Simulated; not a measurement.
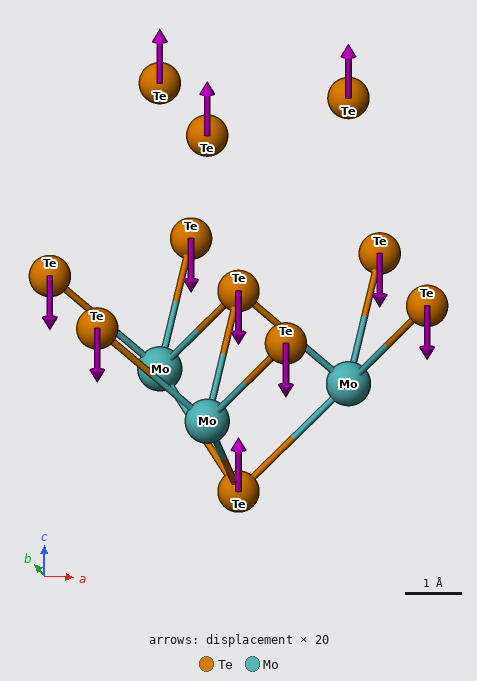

A relaxation of crystalline Te$_{2}$Mo (a generated structure, set up in P6_3/mmc). The starting structure is drawn; purple arrows show the displacements, 20 times their true length.

The picture is a ball-and-stick view of the atoms within 4.2 Å of the atom that moves most (axes of the cell of the calculation), seen slightly off an axis.

Level of theory: DFT, PBE, plane-wave PAW, default files, scalar-relativistic, frozen cores. Set-up: plane-wave cutoff 420 eV; k-point mesh 14 × 14 × 3; occupations fermi dirac; smearing width 0.02 eV; no spin polarisation; potentials kind: paw, frozen_core: stored; atoms relaxed in a fixed cell; force threshold 0.02 eV/Å; at most 60 steps.

**Atoms of which element are displaced furthest, and by how much?**

Tellurium: up to 0.051 Å, against 0.000 Å for molybdenum.

**What did the optimiser do to the structure, and how much energy did it gain?**

The largest moves, 0.051 Å, are those of Te atoms. Mo stays in place. The lattice vectors keep their values. Near-neighbour distances that change, for instance: Mo–Te 2.761 → 2.727 Å. The space group stays P6_3/mmc (No. 194). The energy falls by 11.1 meV per atom in 2 accepted moves (3 points after the start). The largest force component goes from 0.64 to 0.0042 eV/Å. The line search rejected the trial step at point 1 of the run, counted from 0.

Cost: the run behind this (6 atoms in its input) took 2.3 min of wall time on one thread of Intel Xeon at 2.5 GHz (Skylake/Cascade Lake), with a peak memory of 0.67 GiB. Command: `dft run input.yaml --threads 1 --pin off --max-ram 3072MiB --backend cpu --events-out ev --progress --plain --runs-dir out`. The host was shared, so the time is rough. The program was a development build.
